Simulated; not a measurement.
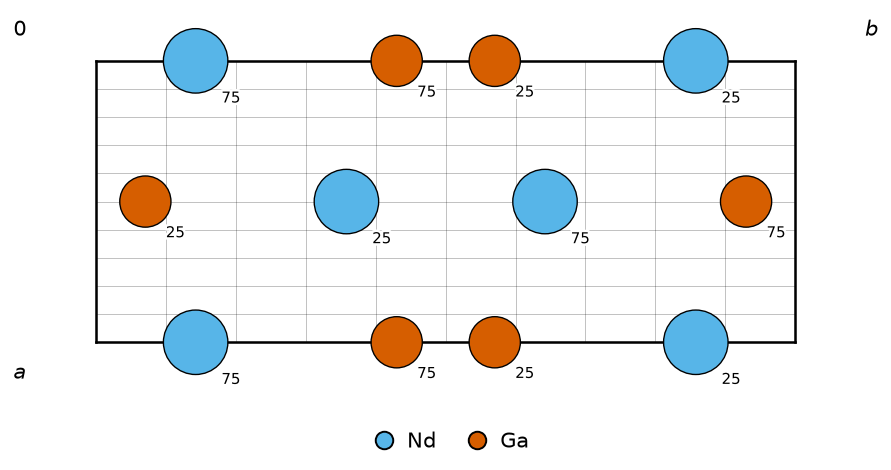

Plan of a unit cell projected along c (a down the page, b across); the numbers are heights in hundredths of c, and atoms on the cell's edges are repeated. The grid marks tenths of a and b. Source: the geometry relaxed with DFT PBEsol, scalar-relativistic, plane waves, PAW. Symmetry computed with spglib at a tolerance of 0.002 Å; standard conventional cell.

a = 4.447 Å, b = 11.041 Å, c = 4.091 Å, α = 90.00°, β = 90.00°, γ = 90.00°.

What does the cell contain?

Answer. 4 Nd, 4 Ga: NdGa, Z = 4.

Which space group?

Answer. Cmcm, No. 63, C-centred orthorhombic.

Give the independent sites, coordinates to two places.

Answer.
```json
{"atom": "Nd", "site": "4c", "symmetry": "m2m", "x": "0.00", "y": "0.14", "z": "0.75"}
{"atom": "Ga", "site": "4c", "symmetry": "m2m", "x": "0.00", "y": "0.43", "z": "0.75"}
```

Time and hardware: the PBEsol cell relaxation behind this (4 atoms in its input) took 4.7 min of wall time on 4 threads (processor not recorded). The program was a development build.
